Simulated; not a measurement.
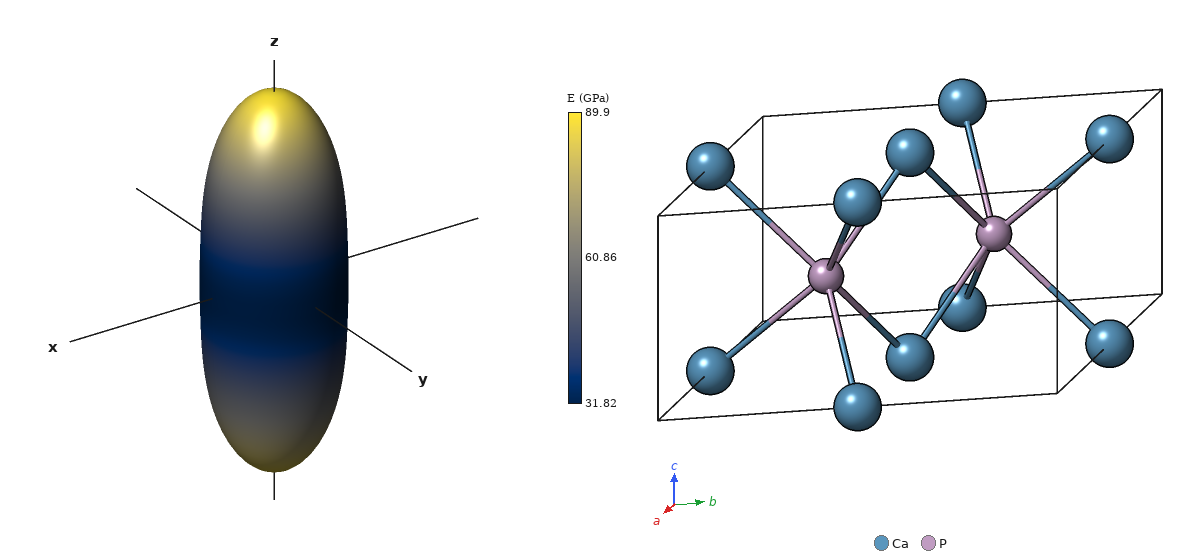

How it was computed, with an electronic-structure code: elastic stress-strain coefficients at zero temperature from small strains of the given cell, Voigt order xx yy zz yz xz xy, Cartesian axes of the cell vectors; plane waves with PAW datasets, Γ-centred k mesh. Level: PBE, no spin polarisation.

```tsv
setting	value
wave cutoff	420 eV
k mesh	6×6×10
occupations	Fermi–Dirac
smearing width	0.15 eV
ions	relaxed
strain amplitude	0.005
```

The given structure:
```yaml
crystal:
  lattice:
    - [7.48735, 0.00000, 0.00000]
    - [-3.74368, 6.48424, 0.00000]
    - [0.00000, 0.00000, 3.82057]
  atoms:
    - { symbol: Ca, position: [0.50000, 0.50000, 0.00000] }
    - { symbol: Ca, position: [0.00000, 0.50000, 0.00000] }
    - { symbol: Ca, position: [0.50000, 0.00000, 0.00000] }
    - { symbol: P, position: [0.33333, 0.66667, 0.50000] }
    - { symbol: P, position: [0.66667, 0.33333, 0.50000] }
```

**Figure.** Young's modulus as a surface whose radius and colour give its value in each direction for Ca₃P₂, space group P6/mmm (No. 191) (cell built by us, not taken from a database). The cell is drawn beside the plot.

Over all directions E runs from 32 to 90 GPa, a ratio of 2.8, a strong anisotropy. E is 32 GPa along x, 32 GPa along y and 90 GPa along z, and 38 GPa along the body diagonal x + y + z. The Hill averages are K = 32 GPa and G = 17 GPa, Poisson's ratio 0.27; K/G = 1.86.

Note: metal sensitive to the k mesh.

Run time: the PBE elastic-constant run behind this (5 atoms in its input) took 6.6 min of wall time on one thread of Arm Neoverse V2, with a peak memory of 0.75 GiB. Command: `dft run input.yaml --threads 1 --pin off --max-ram 2560MiB --backend cpu --events-out ev --progress --plain --runs-dir out`. The host was shared, and the program was a development build.
